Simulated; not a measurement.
## MoP: band-structure calculation

System: MoP (P-6m2, 2 atoms in the cell).
Method: DFT, LDA, PAW with the program's default frozen-core files, scalar-relativistic, no spin polarisation.

It belongs to a series of runs on one base structure; here: volume scaled by 0.65, PAW files. Figures and captions count atoms from 1; the log counts them from 0 in places.

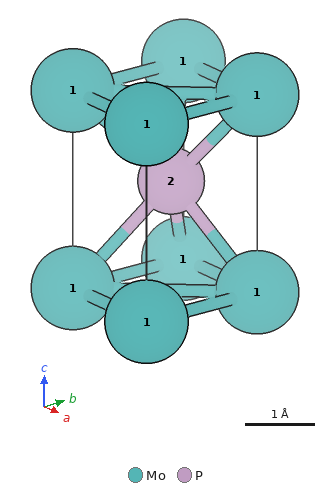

*The structure (ball-and-stick view of the cell of the calculation, seen slightly off an axis; atoms are numbered from 1 in the order of the input).*

**Input**
```yaml
crystal:
  lattice:
    - [2.7105393461, 0.0, 0.0]
    - [-1.3552696731, 2.3473959316, 0.0]
    - [0.0, 0.0, 2.9459335961]
  atoms:
    - { symbol: Mo, position: [0.0, 0.0, 0.0] }
    - { symbol: P, position: [0.3333333333, 0.6666666667, 0.5] }
kpoints:
  mp_grid: { grid: [13, 13, 11] }
  band_path:
    path:
      - [0.0, 0.0, 0.0]
      - [0.5, 0.0, 0.0]
      - [0.3333333333, 0.3333333333, 0.0]
      - [0.0, 0.0, 0.0]
      - [0.0, 0.0, 0.5]
      - [0.5, 0.0, 0.5]
      - [0.3333333333, 0.3333333333, 0.5]
      - [0.0, 0.0, 0.5]
      - [0.5, 0.0, 0.5]
    npoints: 6
scf:
  occupations: { method: fermi_dirac, width: 0.05 }
hamiltonian:
  xc: lda
  pseudopotentials: { kind: paw }
output:
  forces: true
  stress: true
  eigenvalues: true
  efg: { contact_densities: true }
  populations: true
```

Run on 1 thread of Arm Neoverse V1, 24 GiB of memory available, shared host.

Command:
```bash
dft run input.yaml --threads 1 --pin off --max-ram 2048MiB --backend cpu --events-out ev --progress --plain --runs-dir out
```

**What the program printed**
```
Mo: output.efg is read without spin–orbit coupling, which moves field gradients at and beside such atoms by some per cent and up to a factor of two; PAW files take it under magnetization.noncollinear and magnetization.spin_orbit
Engine: dft, aarch64-unknown-linux-gnu
Pseudopotentials: kind: paw
Pseudopotential: Mo, paw, valence charge 14, recommended cutoff 420 eV (normal), Mo.paw
Pseudopotential: P, paw, valence charge 5, recommended cutoff 420 eV (normal), P.paw
Functional definition: SPW92
  exchange = slater_x
  correlation = pw_c
Crystal: 2 atoms, lattice volume = 18.744 Å³
Basis set: ecut = 420 eV, 363 PW (Γ)
Bands: 14, of which v1, the nominal top of the filled ones, is band 10 counted from 1 (9 counted from 0)
Symmetry: 12 space group operations
Space group: P-6m2 (ITA 187), of the structure as read, at distance tolerance 2.7e-5 Å
k-points: 126 of 1859 (time reversal used)
Non-local potential: Mo, projectors of the file, l = 0: 3, l = 1: 2, l = 2: 2, l = 3: 1
Non-local potential: P, projectors of the file, l = 0: 2, l = 1: 2, l = 2: 2
PAW form: soft (Blöchl's): semilocal exchange-correlation on the pseudo side does not see the compensation charge
PAW frozen core: Mo, regenerated for the run's functional, and the local potential with it (the file was generated under x = pbe(κ = 0.804, μ = 0.2195149727645171), c = pbe(β = 0.06672455060314922))
PAW frozen core: P, regenerated for the run's functional, and the local potential with it (the file was generated under x = pbe(κ = 0.804, μ = 0.2195149727645171), c = pbe(β = 0.06672455060314922))
PAW one-centre angular grid: Mo, 590 points (default); XC on 64 Gauss nodes
PAW one-centre angular grid: P, 110 points (default); XC on 64 Gauss nodes
Initial density: superposition of atomic densities (neutral atoms: chi_scale 0, normalization atom), corrected by the library's trained network
Initial wavefunctions: pseudopotential atomic-orbital guess
Functional: x = slater, c = lda
SCF iter   1: F=—  HF=-5565.982463 eV  |F-HF|=—  |Δ(HF+E_count)|=         —  Δρ=2.10e-2  dr2=5.47e-2  ethr=1.77e-3  ⟨swp⟩=5.8  Hψ=10808  notcnv=0
preconditioner: auto → none  [insulator: Δε(μ)=0.117 eV  Ē_g=12.222 eV  σ=0.050 eV  W_gap=0.53  n_scr=8 (ndim 8)  ℏωp=28.4 eV  f_vac=0.000  D(μ)=0.36/eV (n_scr^D=0)  ε∞_Penn≈6.4]
SCF iter   2: F=—  HF=-5565.967908 eV  |F-HF|=—  |Δ(HF+E_count)|=   1.46e-2  Δρ=8.20e-3  dr2=5.05e-3  ethr=2.88e-4  ⟨swp⟩=2.0  Hψ=3287  notcnv=0  defer=30
SCF iter   3: F=—  HF=-5565.967611 eV  |F-HF|=—  |Δ(HF+E_count)|=   2.98e-4  Δρ=1.69e-3  dr2=1.55e-4  ethr=2.66e-5  ⟨swp⟩=2.0  Hψ=2751  notcnv=0  defer=30
SCF iter   4: F=—  HF=-5565.967656 eV  |F-HF|=—  |Δ(HF+E_count)|=   4.55e-5  Δρ=1.03e-4  dr2=4.96e-7  ethr=8.15e-7  ⟨swp⟩=1.1  Hψ=1846  notcnv=0  defer=30
SCF iter   5: F=—  HF=-5565.967657 eV  |F-HF|=—  |Δ(HF+E_count)|=   1.02e-6  Δρ=1.90e-5  dr2=1.42e-8  ethr=2.61e-9  ⟨swp⟩=2.0  Hψ=2887  notcnv=0  defer=30
SCF iter   6: F=-5565.967657 eV  HF=-5565.967657 eV  |F-HF|=3.91e-11  |Δ(HF+E_count)|=   1.28e-8  Δρ=2.56e-6  dr2=2.45e-10  ethr=7.47e-11  ⟨swp⟩=3.1  Hψ=6135  notcnv=0
SCF 1 converged in 6 iterations: F = -5565.967657 eV  dr2 = 2.45e-10
  greatest PAW one-centre occupation: 0.999 electrons in one spin orbital (limit 2), on the Mo atom at site 0 (counted from 0), in its partial waves of l = 0
NSCF: frozen V_eff on 49 k-points
SCF converged after 6 iterations
Free energy (F): -5565.967657 eV
Harris-Foulkes:  -5565.967657 eV  (|F-HF|=3.91e-11)
Internal energy: -5565.964508 eV  (E = F + TS)
E sigma→0 (E₀):  -5565.966082 eV
Entropy (-TS):   -0.003149 eV (-1.575 meV/atom)
Fermi energy:    27.845356 eV
--- Per-component energies (eV) ---
  E_band       = 116.378752
  E_kinetic    = 560.691462
  E_local      = -715.990947  (includes V_loc(G=0)·N_el)
  E_nonlocal   = 191.129498
  E_hartree    = 276.252044
  E_xc         = -259.648641
  E_vxc        = -310.355784  (∫ρ·V_xc dr)
  E_paw        = -3634.403047  (= ΣΔE_a)
  E_vpaw       = -161.599497  (= ΣTr[D̂ρ^β])
  E_aug_tail   = 0.000035  (compensation charges beyond the density's cutoff)
  E_ewald      = -1984.585081
  E_core_change = 0.590168  (= ΣΔE_core)
  E_smearing   = -0.003149  (= −TS)
  E_closure    = -0.000000  (closes the sum)
  Σ components = -5565.967657   (vs F -5565.967657, Δ=0.00e0)
--- Forces (eV/Å), atoms counted from 1 ---
  atom   1  Mo     0.00000000    -0.00000000     0.00000000
  atom   2  P      0.00000000     0.00000000     0.00000000
  max |Σ_I F_I| component: 5.55e-17 eV/Å
--- Stress (GPa, compression-positive) ---
      217.659529       0.000000       0.000000
        0.000000     217.659529       0.000000
        0.000000       0.000000     217.881907
  P = ⅓ Tr σ = 217.7337 GPa (2177.337 kbar)
--- PAW observables at the nuclei: V_zz in 10²¹ V/m², potentials from the cell's mean, atoms counted from 1 ---
  atom   1  Mo V_zz =   +10.020683   η = 0.0000   by run symmetry: allowed
            electrostatic potential = -6372.496650 V   contact ρ = 592719.918672 e/Å³
  atom   2  P  V_zz =    -3.141820   η = 0.0000   by run symmetry: allowed
            electrostatic potential = -1516.794665 V   contact ρ = 15878.280752 e/Å³
--- Band table (eV; the first three rows and the last of 126) ---
  k-point 0: bands = ["-33.3947", "-7.9862", "-6.8825", "-6.8825", "10.5593", "20.1593", "23.2750", "23.2750", "26.6229", "28.0976", "28.0976", "34.0600", "34.0600", "34.1326"]
  k-point 1: bands = ["-33.3888", "-8.0678", "-6.8772", "-6.8772", "10.7992", "20.1442", "23.3500", "23.3500", "26.4948", "27.6187", "27.6187", "34.2615", "34.6482", "34.6482"]
  k-point 2: bands = ["-33.3729", "-8.2810", "-6.8627", "-6.8627", "11.4746", "19.9930", "23.5637", "23.5637", "26.3325", "26.6474", "26.6474", "34.6137", "34.8669", "34.8669"]
  k-point 125: bands = ["-32.9947", "-8.3433", "-8.2407", "-7.9256", "14.6431", "17.1394", "20.9198", "23.7951", "25.1924", "29.9273", "33.9694", "34.1797", "34.6000", "35.7858"]
--- Löwdin populations: 2 sites ---
  site symbol       q [e]
     0     Mo     14.4131
     1      P      4.3782
  spilling = 0.010986 (of n_electrons = 19.000000)
```

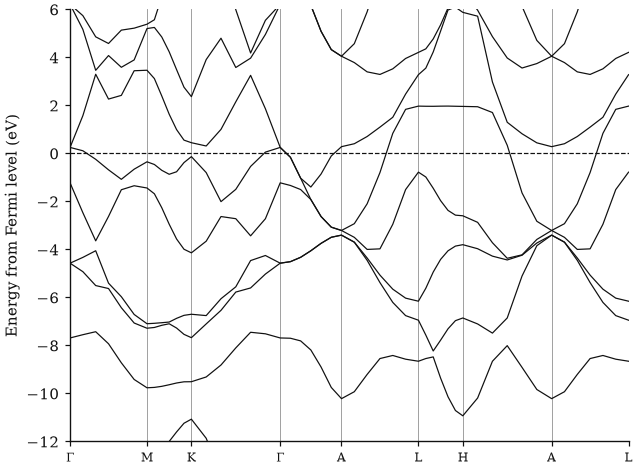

*Band structure along Γ–M–K–Γ–A–L–H–A–L, with energies from the Fermi level.*

Bands cross the Fermi level: a metal at this level of theory.

**Summary**

| quantity | value |
| --- | --- |
| outcome | converged |
| space group (tolerance 0.01 Å) | P-6m2 (187) |
| electrons treated | 19 |
| free energy | −5565.9677 eV |
| Fermi energy | 27.845 eV |
| pressure | 217.73 GPa |
| field gradient V_zz (10²¹ V/m²) | Mo 10.02, P −3.14 |
| electronic character | metal |
| largest force (length of the vector) | under 0.001 eV/Å |
| wall time | 6.1 s |
| peak memory | 0.36 GiB |

**Remarks**

The program warns: the field gradients leave out spin–orbit coupling. The cell is under a pressure of 218 GPa at this level, so it is not at its volume of zero pressure.
